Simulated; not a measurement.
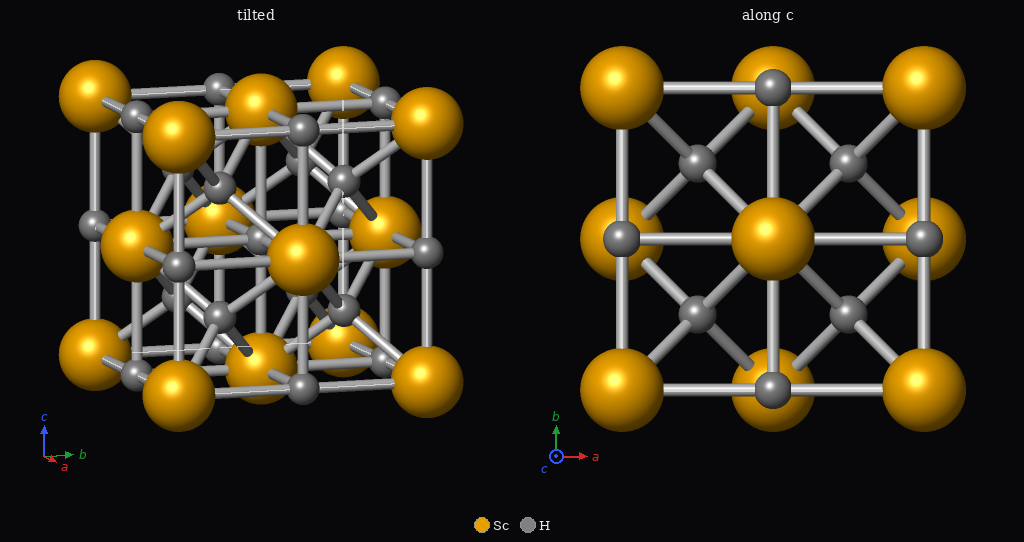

A ball-and-stick rendering, viewed slightly off an axis and along the c axis. Lines trace the edges of the conventional unit cell.

ScH₃, D0₃ (BiF₃ or Fe₃Al type), space group Fm-3m (No. 225), a = 4.760 Å, b = 4.760 Å, c = 4.760 Å, α = 90.00°, β = 90.00°, γ = 90.00°. The model was built from a structure type filled with these elements by a generator (whether the compound takes this form wasn't checked). Earlier steps of the study, as a rule a relaxation of our own, may have changed the cell and positions, so they can lie some per cent off the listed ones. The program was used for an electronic-structure calculation on it.

This one geometry was computed with an electronic-structure code (DFT, plane waves, PAW) at five levels of theory: PBE with spin-orbit coupling, r2SCAN, PBEsol, PBE and LDA.

Which level gives the highest pressure at this volume, and what does that say about its equilibrium volume?

Answer. Highest: PBE with spin-orbit coupling (0.0 GPa) and PBE (0.0 GPa), which points to the largest equilibrium volume. Lowest, with the smallest volume: LDA (-7.0 GPa). Levels within 0.5 GPa of each other can't be told apart.

How does the band gap change with the level of theory?

Answer. All levels give a metal.

Collect the results in a table.

Answer.
| level | cutoff (eV) | k-mesh of the run's cell | gap (eV) | pressure (GPa) |
| --- | --- | --- | --- | --- |
| PBE with spin-orbit coupling | 420 | 12×12×12 | metal | 0.0 |
| r2SCAN | 500 | 12×12×12 | metal | -0.9 |
| PBEsol | 420 | 12×12×12 | metal | -3.9 |
| PBE | 420 | 12×12×12 | metal | 0.0 |
| LDA | 420 | 12×12×12 | metal | -7.0 |

Gaps are taken on the k-mesh or band path of each run.

Wall time of the runs with 4 atoms in the input: LDA single point, 0.8 s; PBEsol single point, 0.81 s; r2SCAN single point, 2.1 s; PBE single point with spin-orbit coupling, 4.7 s; PBE single point, 9.4 s. They ran on 2 threads of Arm Neoverse V2. Launch command: `dft run input.yaml --threads 2 --pin off --max-ram 2662MiB --backend cpu --events-out ev --progress --plain --runs-dir out`. The times give a sense of scale, and aren't a controlled comparison. The hosts were shared, and the program was a development build.
